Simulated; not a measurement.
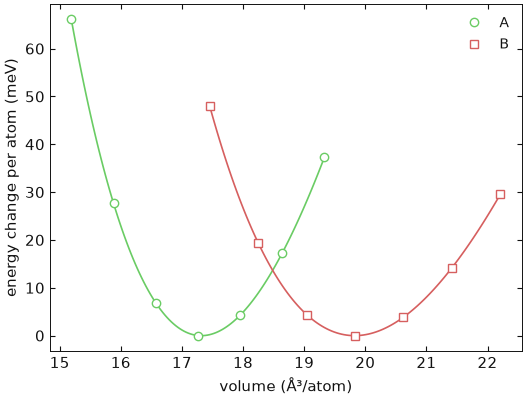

The figure compares two calculations of the energy against volume, each curve from its own zero. The first is for Ga, space group P6_3/mmc (No. 194).

The cell holds 2 atoms.

Method: plane-wave DFT, scalar-relativistic PAW made under PBE with cores redone for the functional, no dispersion; the given relaxed cell is scaled uniformly, energy at zero smearing counts from the unscaled cell, pressure at the given Fermi-Dirac smearing is positive in compression. Level: LDA, no spin polarisation.

wave cutoff 420 eV; smearing width 0.1 eV; k mesh 14×14×8.

In the second, the level changes from LDA to RPBE, each curve being scaled from that level's own relaxed cell. The second calculation uses k mesh 13×13×8.

### Which of A and B is the second calculation, and what did the change do?

B. The equilibrium volume rises from 17.32 to 19.83 Å³/atom (+14 %) and the bulk modulus falls from 63.0 to 41.7 GPa (−34 %). As usual, the local density approximation binds more tightly than this gradient-corrected functional.

V0 and the bulk modulus come from third-order Birch–Murnaghan fits.

Time and hardware: 14 timed runs behind this (inputs of 2 atoms) needed 1.7 to 3.7 s of wall time each (median 2.5 s), on 2 threads of Intel Xeon Platinum 8259CL (Skylake/Cascade Lake) or Intel Xeon Platinum 8375C (Ice Lake). The hosts were shared, so the times are rough. The program was a development build.
